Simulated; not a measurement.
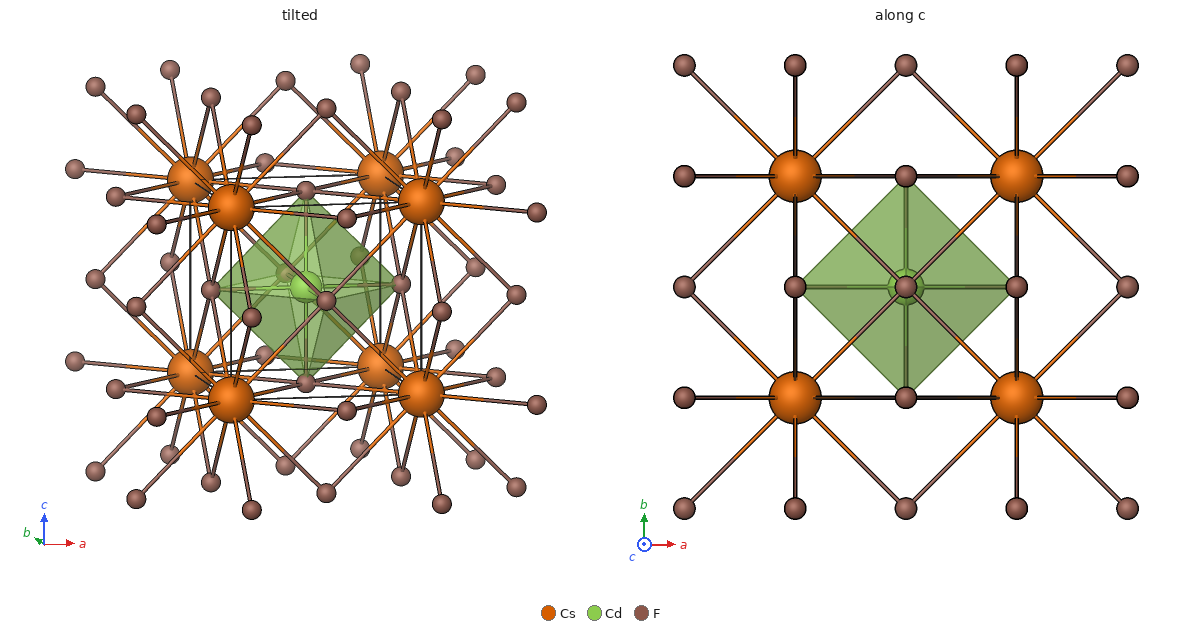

The image is a polyhedral drawing of a crystal, viewed slightly off an axis and along the c axis. The conventional unit cell is outlined; an atom on or near a face, edge or corner is repeated at each equivalent position. Some neighbours outside the box are added. Cell: a = 4.60 Å, b = 4.60 Å, c = 4.60 Å, α = 90.00°, β = 90.00°, γ = 90.00°.

What is drawn is a generated cell, made by putting these elements into a known structure type (the compound may or may not exist in this form); it hasn't been relaxed. It was the input of a calculation with the program.

Question: Summary of the structure:

Answer: The material is CsCdF₃. It is primitive cubic, space group Pm-3m (No. 221). Among the common structure types it is cubic perovskite. There are 5 atoms in the cell: 1 Cs, 1 Cd, 3 F. The polyhedra are CdF6 octahedra; they share corners. Each Cs is bonded to twelve F in a cuboctahedral arrangement at about 3.3 Å. The neighbours of Cd are six F in an octahedral arrangement at about 2.3 Å. Each F is bonded to four Cs and two Cd in a distorted octahedral arrangement (about 3.3 Å to Cs, 2.3 Å to Cd).

The numbers come from an electronic-structure code, DFT, PAW plane waves, r2SCAN, using plane-wave cutoff 500 eV, k-grid 6×6×6, Fermi-Dirac smearing of 0.1 eV, no spin polarisation.

Question: Classify it as metallic or gapped, with the value.

Answer: An insulator at this level, with a gap of 3.96 eV on the k-mesh.

Question: What charge does Bader's analysis assign to each element?

Answer: Cs +0.92 e; Cd +1.50 e; F -0.81 e.

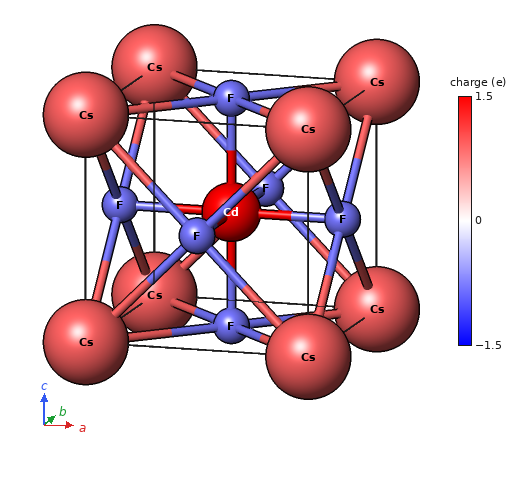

The atoms coloured by those charges. The run's cell of 5 atoms is drawn.

Question: Can this geometry be taken as optimised?

Answer: No. All forces vanish to within 0.01 eV/Å. The pressure is -4.3 GPa, so the cell would contract.

Time and hardware: the run behind this (5 atoms in its input) needed 53 s (wall time) on one thread (processor not recorded). The program was a development build.
